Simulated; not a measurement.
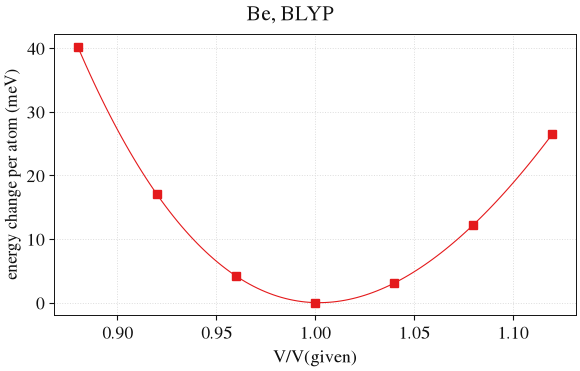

The plot gives the computed energy change per atom against V/V(given) for Be, space group Pm-3m (No. 221).

Starting cell:
```
CELL_PARAMETERS angstrom
2.19069 0.00000 0.00000
0.00000 2.19069 0.00000
0.00000 0.00000 2.19069
ATOMIC_POSITIONS crystal
Be 0.00000 0.00000 0.00000
```

Computed with an electronic-structure code: plane-wave DFT, scalar-relativistic PAW made under PBE with cores redone for the functional, no dispersion; the given relaxed cell is scaled uniformly, energy at zero smearing counts from the unscaled cell, pressure at the given Fermi-Dirac smearing is positive in compression. Level: BLYP, no spin polarisation.

- wave cutoff: 420 eV
- smearing width: 0.1 eV
- k mesh: 16×16×16

V(given) is 10.51 Å³/atom.

This calculation gives: equilibrium volume 10.53 Å³/atom and bulk modulus 68.4 GPa.

Now the level changes from BLYP to RPBE, each curve being scaled from that level's own relaxed cell. Predict the effect.

The equilibrium volume hardly changes (10.53 and 10.54 Å³/atom) and the bulk modulus rises from 68.4 to 72.9 GPa (+6.6 %).

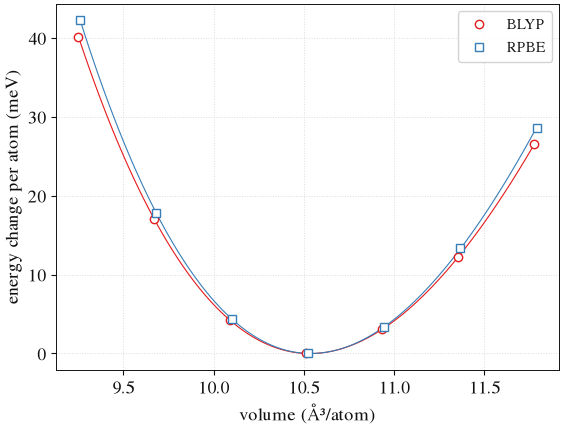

The two results together.

V0 and the bulk modulus come from third-order Birch–Murnaghan fits.

Wall time of the runs: RPBE equation of state (7 runs), 0.51 to 0.69 s each on 2 threads of Arm Neoverse V1; BLYP equation of state (7 runs), 0.51 to 0.72 s each on 2 threads (processor not recorded). This isn't a like-for-like benchmark. Some hosts were shared with other jobs. The program was a development build.
